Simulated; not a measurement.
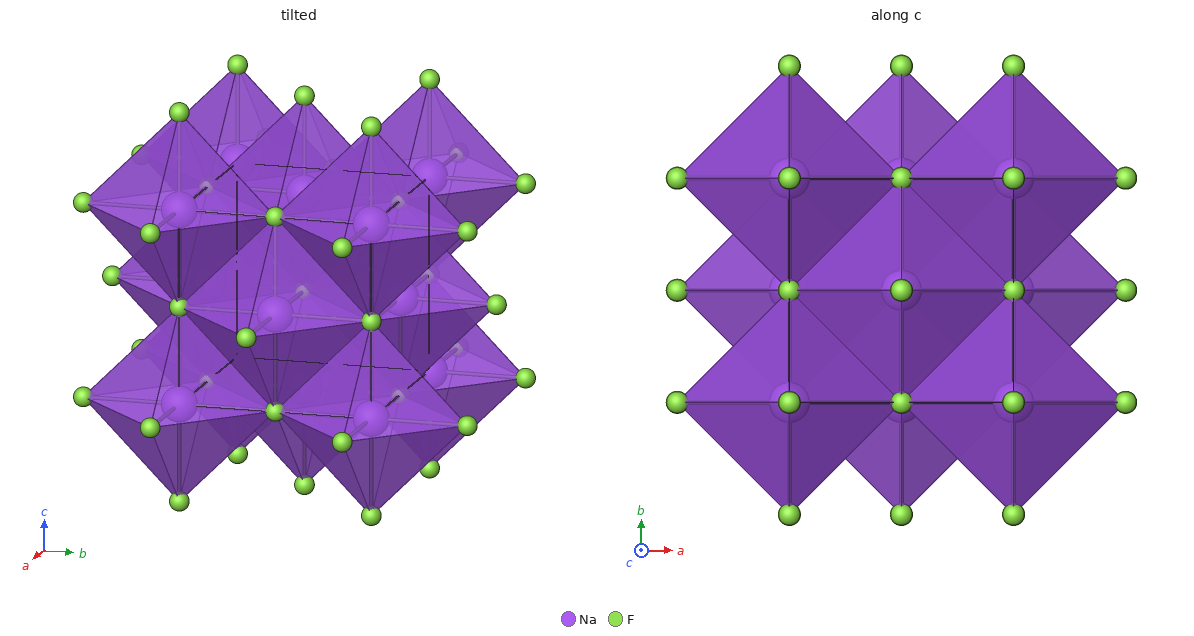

This polyhedral model is shown slightly off an axis and along the c axis. The lines enclose the conventional unit cell; boundary atoms appear with their images. Some neighbours outside the box are added.

NaF, rock salt (NaCl type), space group Fm-3m (No. 225), a = 4.594 Å, b = 4.594 Å, c = 4.594 Å, α = 90.00°, β = 90.00°, γ = 90.00°. The model was built from a structure type filled with these elements by a generator (whether the compound takes this form wasn't checked). Earlier steps of the study, as a rule a relaxation of our own, may have changed the cell and positions, so they can lie some per cent off the listed ones. It was run through an electronic-structure code as a DFT input.

This one geometry was computed with an electronic-structure code (DFT, plane waves, PAW) at four levels of theory: PBE0, PBE, r2SCAN and HSE06. It was relaxed beforehand with r2SCAN.

Question: Which level gives the highest pressure at this volume, and what does that say about its equilibrium volume?

Answer: Highest: PBE (3.6 GPa), which points to the largest equilibrium volume. Lowest, with the smallest volume: r2SCAN (0.0 GPa). Levels within 0.5 GPa of each other can't be told apart.

Question: How does the band gap change with the level of theory?

Answer: PBE: a gap of 6.46 eV, direct; r2SCAN: a gap of 7.28 eV, direct; HSE06: a gap of 8.63 eV, direct; PBE0: a gap of 9.40 eV, direct.

Question: Collect the results in a table.

Answer:
| level | cutoff (eV) | k-mesh of the run's cell | gap (eV) | pressure (GPa) |
| --- | --- | --- | --- | --- |
| PBE0 | 420 | 6×6×6 | 9.40 | 1.4 |
| PBE | 420 | 10×10×10 | 6.46 | 3.6 |
| r2SCAN | 500 | 10×10×10 | 7.28 | 0.0 |
| HSE06 | 420 | 6×6×6 | 8.63 | 1.5 |

Gaps are taken on the k-mesh, the band path or extra points of each run.

Wall time of the runs with 2 atoms in the input: PBE band structure, 0.97 s; r2SCAN single point, 1.6 s; PBE0 single point, 15 s; HSE06 single point, 15 s. They ran on 2 threads of Arm Neoverse V1. Launch command: `dft run input.yaml --threads 2 --pin off --max-ram 2211MiB --backend cpu --events-out ev --progress --plain --runs-dir out`. This isn't a like-for-like benchmark. The hosts were shared, and the program was a development build.
